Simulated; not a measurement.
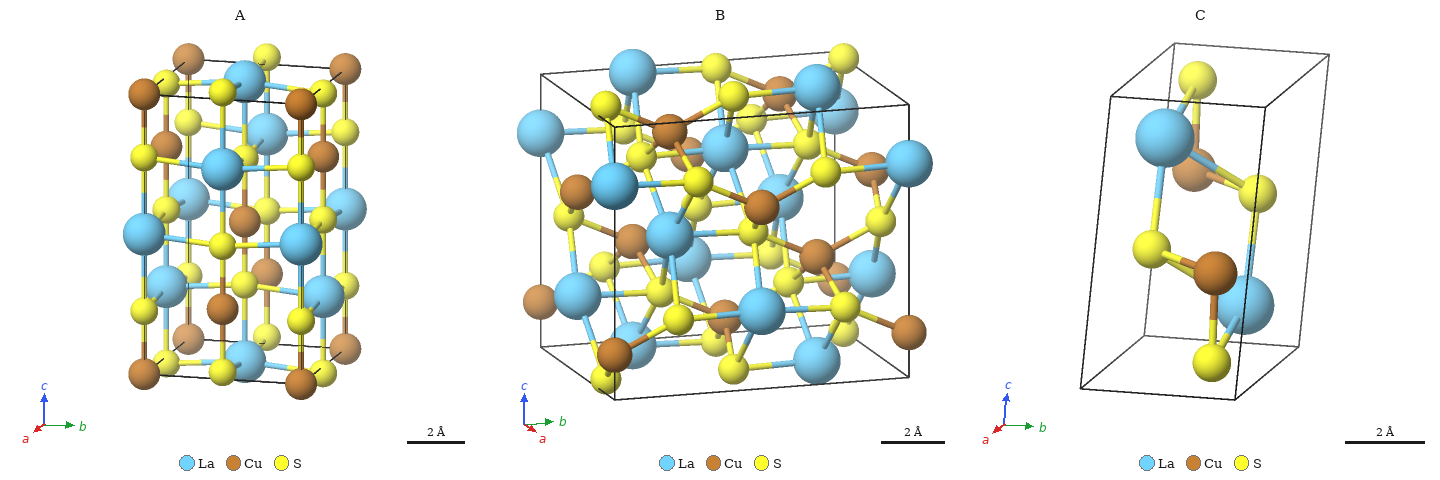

Three structures of LaCuS$_{2}$, each relaxed to rest (conventional cells in solid outline, small ones repeated, each panel with its own scale). Method: DFT, PBEsol, plane waves, PAW, without spin polarisation.

Question: Give the type and space group of each panel.

Answer: A: 16 atoms a cell on a body-centred tetragonal lattice, I4_1/amd; B: 32 atoms a cell on a face-centred orthorhombic lattice, Fdd2; C: 8 atoms a cell on a primitive monoclinic lattice, P2_1/m.

Question: Rank them by energy, lowest first.

Answer: C, then B (+119 meV/atom) and A (+243 meV/atom), energies at zero smearing.

Question: Collect the results in a table.

Answer:
| panel | structure | E − E(lowest) (meV/atom) | volume (Å³/atom) | gap (eV) |
| --- | --- | --- | --- | --- |
| C | P2_1/m | 0 | 20.9 | 1.13 |
| B | Fdd2 | 119 | 20.9 | 0.83 |
| A | I4_1/amd | 243 | 20.9 | 0.46 |

Some of these may be structure types tried for this composition rather than known phases, and the most stable form need not be among them. Gaps are taken on the k-mesh, the band path or extra points of each run.

Timing: 3 timed runs behind this (PBEsol relaxation; inputs of 8 atoms) took 50 s to 2.5 min of wall time each, on 4 threads of Arm Neoverse V1 or Intel Xeon Platinum 8259CL (Skylake/Cascade Lake). The hosts were shared, and the program was a development build.
